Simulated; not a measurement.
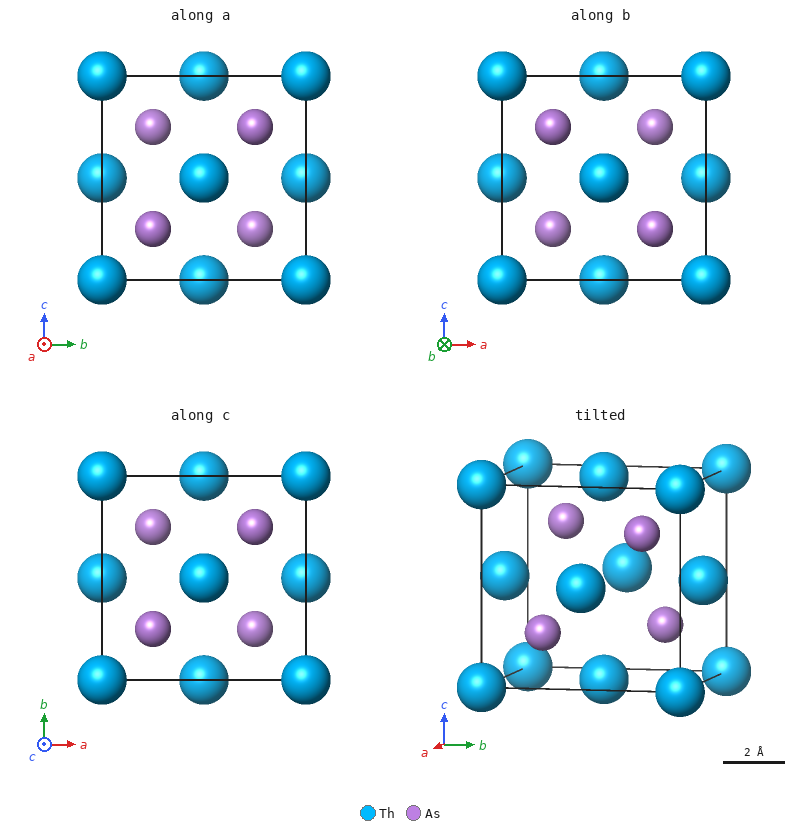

This spheres-only model is shown along the a axis, along the b axis, along the c axis and slightly off an axis. Atoms at the boundary of the conventional unit cell (the box) are drawn once for each face, edge or corner they touch.

Lattice parameters: a = 6.780 Å, b = 6.780 Å, c = 6.780 Å, α = 90.00°, β = 90.00°, γ = 90.00°.

> Convert the drawing into a table of Wyckoff sites.

Space group F-43m (No. 216).
```csv
atom,site,x,y,z
Th,4a,0.0000,0.0000,0.0000
As,4d,0.2500,0.2500,0.7500
```

Origin of the cell: a structure type filled with these elements by a generator (whether the compound takes this form wasn't checked). The cell was then strained or its atoms displaced on purpose. It was run through an electronic-structure code as a DFT input.

Run time: the PBE single point with spin-orbit coupling behind this (2 atoms in its input) took 14 s (wall time) on 4 threads (processor not recorded). The program was a development build.
